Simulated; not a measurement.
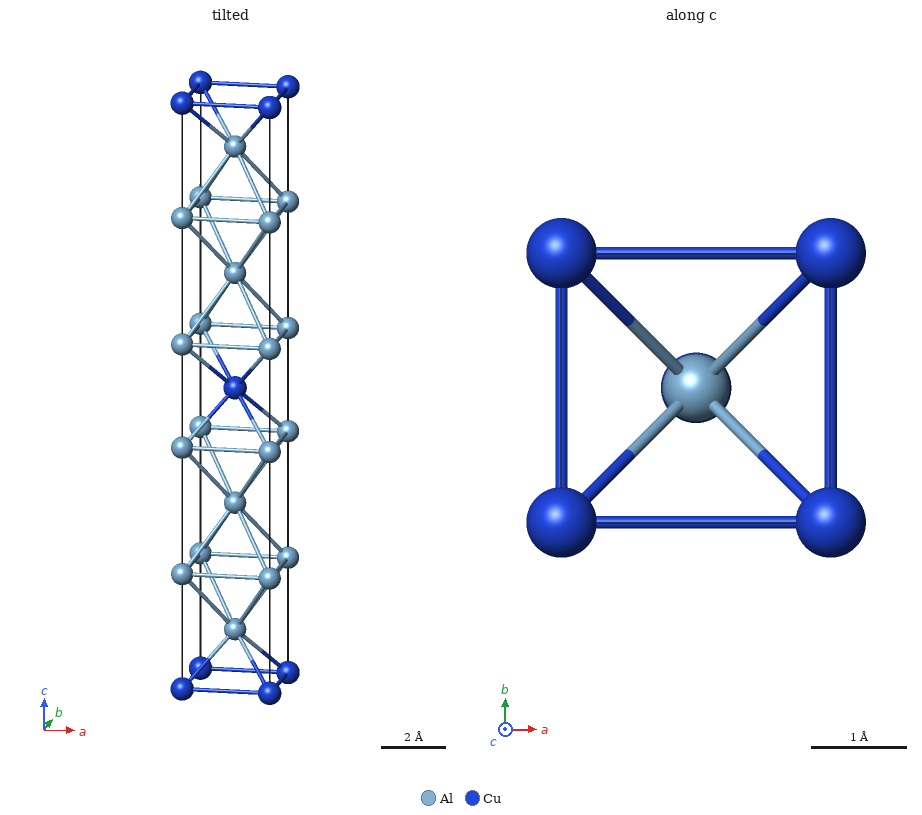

Ball-and-stick representation of a periodic structure, projected slightly off an axis and along the c axis. One conventional unit cell is framed, with atoms on its boundary repeated. Cell: a = 2.83 Å, b = 2.83 Å, c = 19.11 Å, α = 90.00°, β = 90.00°, γ = 90.00°.

The starting point was a structure type filled with these elements by a generator (whether the compound takes this form wasn't checked). Earlier steps of the study may have refined or changed the cell and positions. It went into a calculation with the program.

Q: Explain the picture.

A: The structure is one of Al4Cu. It belongs to space group I4/mmm (No. 139) and has a body-centred tetragonal lattice. Cell content 8 Al, 2 Cu; Z = 2. Each Cu is bonded to eight Al and four Cu in a distorted cuboctahedral arrangement (about 2.6 Å to Al, 2.8 Å to Cu). Al takes two kinds of site: 4e with eight Al and four Cu in a distorted cuboctahedral arrangement (about 2.9 Å to Al, 2.6 Å to Cu); 4e with twelve Al in a cuboctahedral arrangement at about 2.8 Å. The bonds build a three-dimensional framework.

Setup: DFT PBE, scalar-relativistic, plane waves, PAW; an energy cutoff of 420 eV, k-points about 0.17 Å⁻¹ apart, Gaussian smearing of 0.1 eV, no spin polarisation.

Q: Metal or not?

A: No gap: in this calculation bands cross the Fermi level.

Q: Predict the Bader charges.

A: Al +0.01 to +0.54 e; Cu -1.11 e.

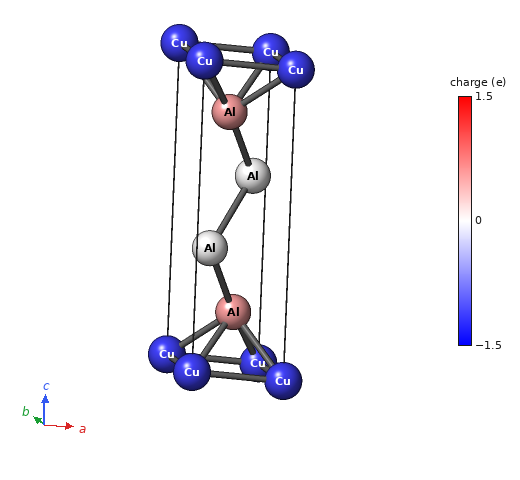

The atoms coloured by those charges. The run's cell of 5 atoms is drawn in a reduced setting, so axes and origin can differ from the first picture.

Q: Is this an equilibrium geometry for the method given?

A: Yes. The largest force is 0.01 eV/Å. The pressure is 0.0 GPa, close to zero.

Cost: the PBE single point behind this (5 atoms in its input) needed 4 min (wall time) on one thread of Intel Xeon at 2.7 GHz, with a peak memory of 1.3 GiB. Command: `dft run input.yaml --threads 1 --pin off --max-ram 2560MiB --backend cpu --events-out ev --progress --plain --runs-dir out`. The host was shared, so the time is rough. The program was a development build.
